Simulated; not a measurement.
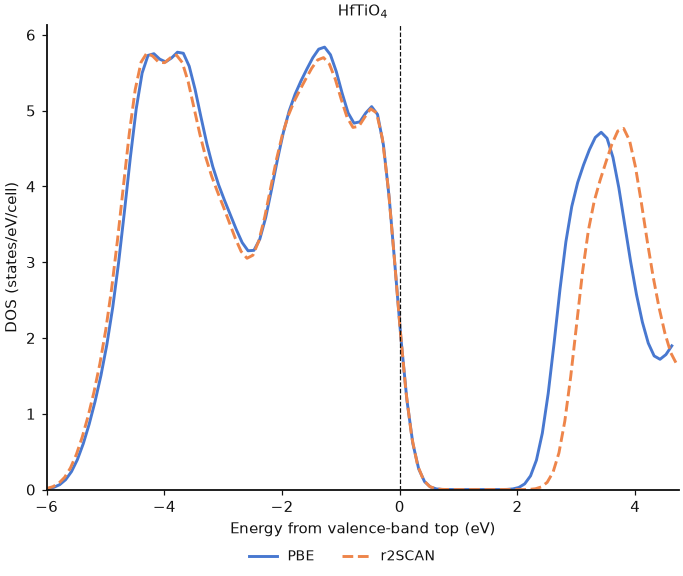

Total densities of states of HfTiO$_{4}$, space group P-4m2 (No. 115), 6 atoms in the cell, relaxed with r2SCAN (a = 3.479 Å, c = 5.190 Å (tetragonal axes)), by two methods on the same cell. The DOS curves are built from the levels of the k mesh with Gaussians 0.55 eV wide, which also blur the band edges; ripples of that width can come from the mesh. Each is counted from its own valence-band top.

> How do the methods compare?

PBE gives a gap of 2.43 eV and r2SCAN gives a gap of 2.81 eV.

Settings. PBE: built-in PAW set, no spin polarisation, no spin-orbit coupling, 8×8×6 k mesh, 420 eV cutoff, Fermi-Dirac smearing of 0.02 eV. r2SCAN: built-in PAW set, no spin polarisation, no spin-orbit coupling, 8×8×6 k mesh, 500 eV cutoff, fixed occupations.

Gaps are the smallest over all k points computed. The cell is at 6 GPa in PBE and 0 GPa in r2SCAN. Spin-orbit coupling is left out, which matters for Hf. LDA, GGA and most meta-GGA functionals understate gaps. The cell was built by a generator and needn't be a form met in nature. r2SCAN: the PAW data sets were made with another functional.

Wall-clock times with 6 atoms in the input: PBE band structure, 4.9 s; r2SCAN single point, 8.5 s. They ran on 4 threads of Arm Neoverse V2. Launch command: `dft run input.yaml --threads 4 --pin off --max-ram 6451MiB --backend cpu --events-out ev --progress --plain --runs-dir out`. This isn't a like-for-like benchmark. The hosts were shared with other jobs. The program was a development build.
